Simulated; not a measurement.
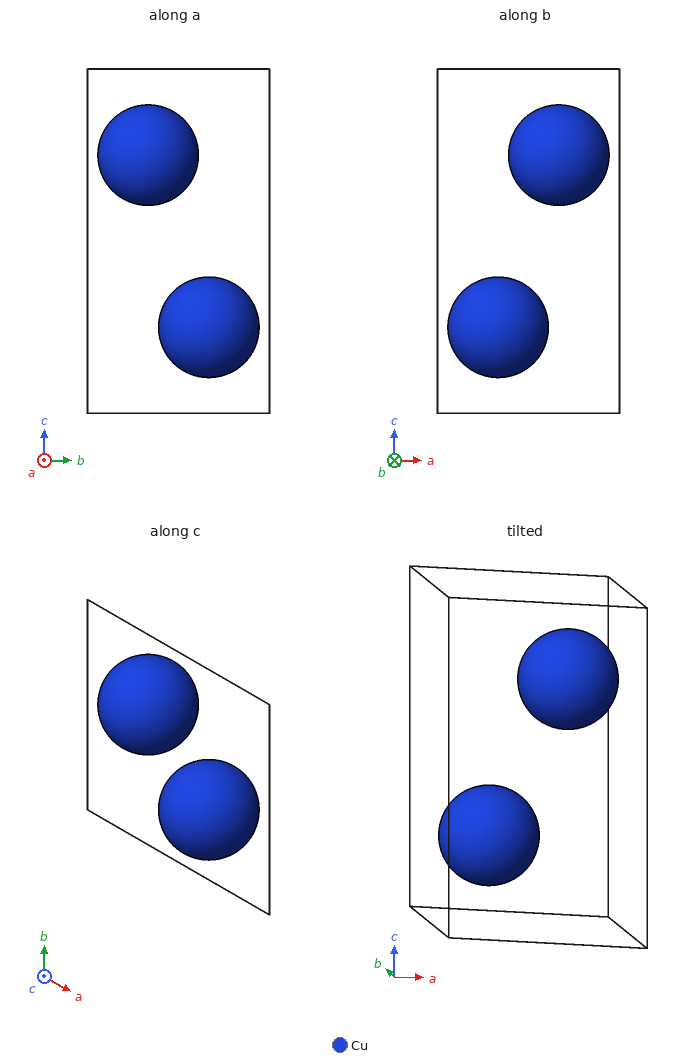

Spheres-only drawing of the structure, looking along the a axis, along the b axis, along the c axis and slightly off an axis. The box is the conventional unit cell; atoms on or close to its faces, edges and corners are drawn wherever they repeat.

Lattice parameters: a = 2.6153 Å, b = 2.6153 Å, c = 4.2837 Å, α = 90.000°, β = 90.000°, γ = 120.000°.

Question: Transcribe the picture into a CIF in P1 with every atom of the cell.

Answer:
```cif
data_structure
_symmetry_space_group_name_H-M 'P 1'
_symmetry_Int_Tables_number 1
_cell_length_a 2.6153
_cell_length_b 2.6153
_cell_length_c 4.2837
_cell_angle_alpha 90.000
_cell_angle_beta 90.000
_cell_angle_gamma 120.000
_cell_volume 25.37
loop_
_atom_site_label
_atom_site_type_symbol
_atom_site_fract_x
_atom_site_fract_y
_atom_site_fract_z
_atom_site_occupancy
Cu1 Cu 0.6667 0.3333 0.7500 1
Cu2 Cu 0.3333 0.6667 0.2500 1
```

The initial geometry was a random cell made by a generator, so it need not be a real form of the element. The cell was then strained or its atoms displaced on purpose. It was relaxed at fixed volume with DFT PBE, scalar-relativistic, plane waves, PAW.

At this level of theory the run's own cell isn't at rest (stretched, at -7 GPa), so its distances can differ from those at equilibrium, the more so the softer the solid.

Timing: the PBE fixed-volume relaxation behind this (2 atoms in its input) needed 58 s (wall time) on one thread of Intel Xeon at 2.5 GHz (Skylake/Cascade Lake), with a peak memory of 0.54 GiB. The command was `dft run input.yaml --threads 1 --pin off --max-ram 2560MiB --backend cpu --events-out ev --progress --plain --runs-dir out`. The host was shared, and the program was a development build.
